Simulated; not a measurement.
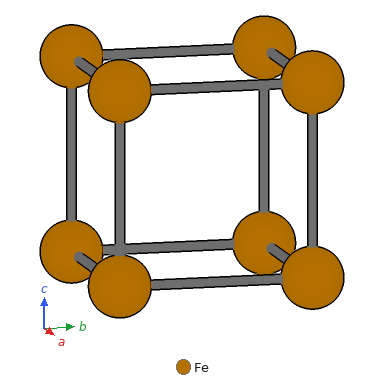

System: Fe, space group Pm-3m (No. 221). The picture shows the conventional cell.

Structure:
```yaml
crystal:
  lattice:
    - [2.28799, 0.00000, 0.00000]
    - [0.00000, 2.28799, 0.00000]
    - [0.00000, 0.00000, 2.28799]
  atoms:
    - { symbol: Fe, position: [0.00000, 0.00000, 0.00000] }
```

Calculation: plane-wave DFT, scalar-relativistic PAW made under PBE with cores redone for the functional, no dispersion; the given relaxed cell is scaled uniformly, energy at zero smearing counts from the unscaled cell, pressure at the given Fermi-Dirac smearing is positive in compression. Level: RPBE, no spin polarisation.

- wave cutoff: 420 eV
- smearing width: 0.1 eV
- k mesh: 15×15×15

V(given) is 11.98 Å³/atom.

Predict the energy change per atom against V/V(given). The V/V(given) takes the values 0.88, 0.92, 0.96, 1.00, 1.04, 1.08, 1.12.

A third-order Birch–Murnaghan fit gives V0 = 11.93 Å³/atom, B0 = 193 GPa and B′ = 4.5. The energy change per atom is 121 meV at V/V(given) 0.88 and 90 meV at 1.12; the lowest computed point is at V/V(given) 1.00 (0 meV), and no other minimum shows.

```json
{"V/V(given)": "0.88", "energy change per atom (meV)": "121"}
{"V/V(given)": "0.92", "energy change per atom (meV)": "48"}
{"V/V(given)": "0.96", "energy change per atom (meV)": "10"}
{"V/V(given)": "1.00", "energy change per atom (meV)": "0"}
{"V/V(given)": "1.04", "energy change per atom (meV)": "13"}
{"V/V(given)": "1.08", "energy change per atom (meV)": "44"}
{"V/V(given)": "1.12", "energy change per atom (meV)": "90"}
```

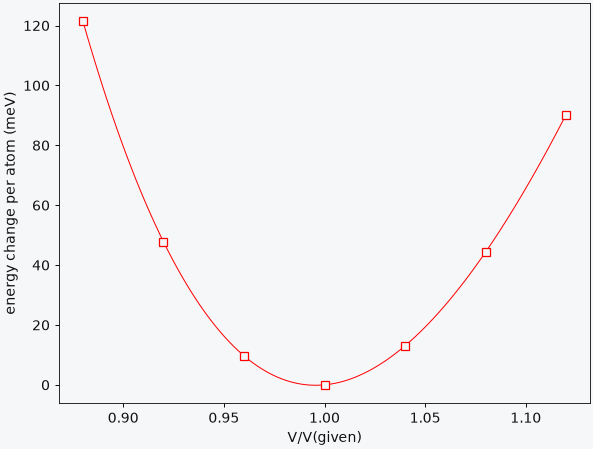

Note: held non-magnetic: a magnetic state may lie lower.

Timing: 7 timed runs behind this (RPBE equation of state) took 0.58 to 0.76 s of wall time each (median 0.61 s), on 2 threads of Intel Xeon Platinum 8375C (Ice Lake). Launch command: `dft run input.yaml --threads 2 --pin off --max-ram 5120MiB --backend cpu --events-out ev --progress --plain --runs-dir out`. The hosts were shared, and the program was a development build.
